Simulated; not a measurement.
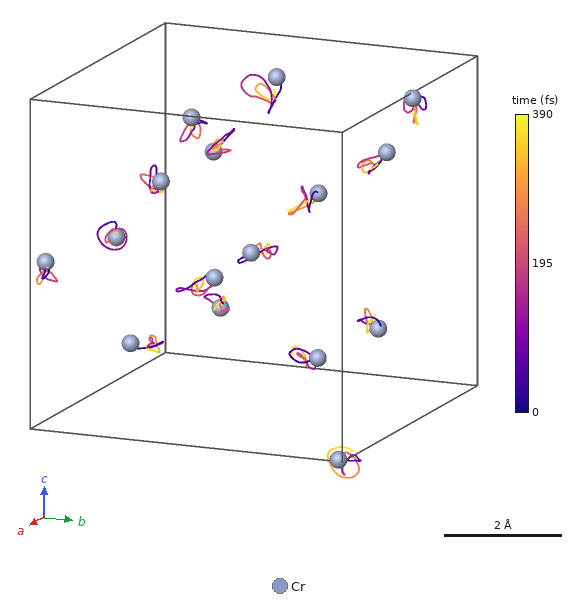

Molecular dynamics of a 16-atom cell of Cr, 390 fs long. It starts from the last geometry of an earlier run, with fresh velocities. Lines trace each atom's path, coloured by time; spheres stand at the starting positions. Seen slightly off an axis in the simulation cell.

The calculation used an electronic-structure code, DFT PBEsol, scalar-relativistic, plane waves, PAW. Settings: plane-wave cutoff 420 eV; k-point mesh 2 × 2 × 2; Fermi-Dirac smearing 0.24 eV; volume 1.05 times that of the reference cell; Langevin thermostat and barostat (NPT); set temperature 1960 K; time step 3 fs; friction 0.01 per fs; target pressure 5 GPa.

**What do the traces tell about the motion?**

Root-mean-square distances from the starting positions over the second half, with the common drift of all atoms taken out: Cr 0.33 Å. That is small against the typical shortest distance between atoms in the first frame, about 2.3 Å: the atoms vibrate about their sites and the arrangement holds. Over the second half the temperature averages 1773 K (spread ±253 K). The pressure hasn't settled at its target of 5.0 GPa. The potential energy in the second half lies on average 245 meV per atom below the first frame. The mean pressure there is 9.2 GPa. The volume ends −8.0 % from the start.

Limits of the set-up: the k-point mesh may be coarse for a cell with partly filled bands.

The run took 14 min on 2 threads of Arm Neoverse V2 (shared host), peak memory 0.82 GiB.
